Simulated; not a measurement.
Rh

Input file:

```
crystal:
  lattice:
    - [2.6296524362, 0.0, 0.0]
    - [-1.3148262181, 2.2773458129, 0.0]
    - [0.0, 0.0, 2.5674516724]
  atoms:
    - { symbol: Rh, position: [0.0, 0.0, 0.0] }
basis:
  ecutwfc: 420
kpoints:
  mp_grid: { grid: [24, 24, 22] }
hamiltonian:
  xc: pbe
scf:
  occupations: { method: gaussian, width: 0.1 }
output:
  forces: true
  stress: true
  eigenvalues: true
  write_density: true
  write_potential: true
  elf: true
  volumetric_format: npy
relax:
  adjacent_minimum: "off"
  f_tol: 0.01
  max_steps: 80
  cell: { stress_tol: 0.05 }
```

Launched as:

```sh
dft run input.yaml --threads 1 --pin off --max-ram 2560MiB --backend cpu --events-out ev --progress --plain --runs-dir out
```

Below, planes, directions and counts refer to the conventional cell (a = 2.64 Å, b = 2.64 Å, c = 2.54 Å, α = 90.00°, β = 90.00°, γ = 120.00°).

The fields are those of the run's last geometry, not of the input's.

Space group P6/mmm; a structure generated by program, which may or may not match a known phase; computed without spin polarisation.

Computed with DFT PBE, scalar-relativistic, plane waves, PAW.

What will maps of the valence pseudo-density and electron localisation function show?

Answer. Rh–Rh (2.64 Å): the density is about 0.39 e/Å³ at the midpoint; the ELF is about 0.25 at the midpoint; no localised pair shows between them.

Metal or insulator at this level of theory?

Answer. It has no gap at the Fermi level in this calculation.

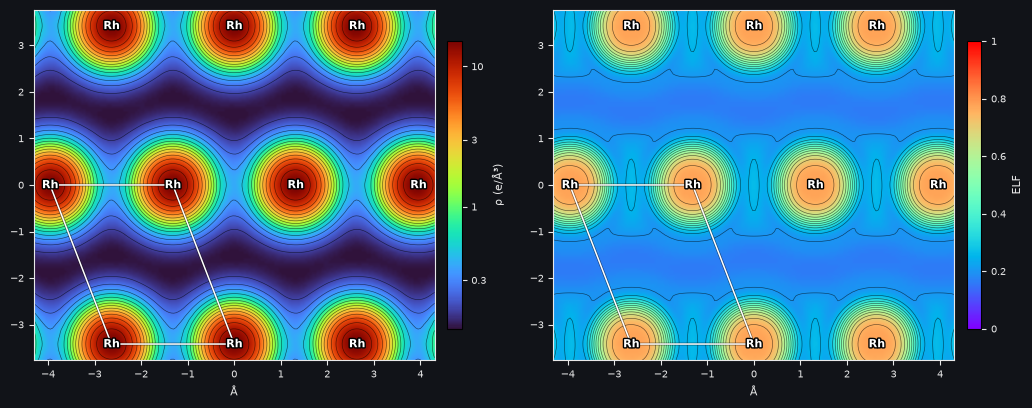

Computed valence pseudo-density and electron localisation function on the (101) plane of the conventional cell, in this order. 

In a PAW calculation such maps are meaningful between the atoms, not at the nuclei.

The PBE cell relaxation behind this took 43 s of wall time on one thread of Arm Neoverse V2, with a peak memory of 0.43 GiB. The host was shared, and the program was a development build.
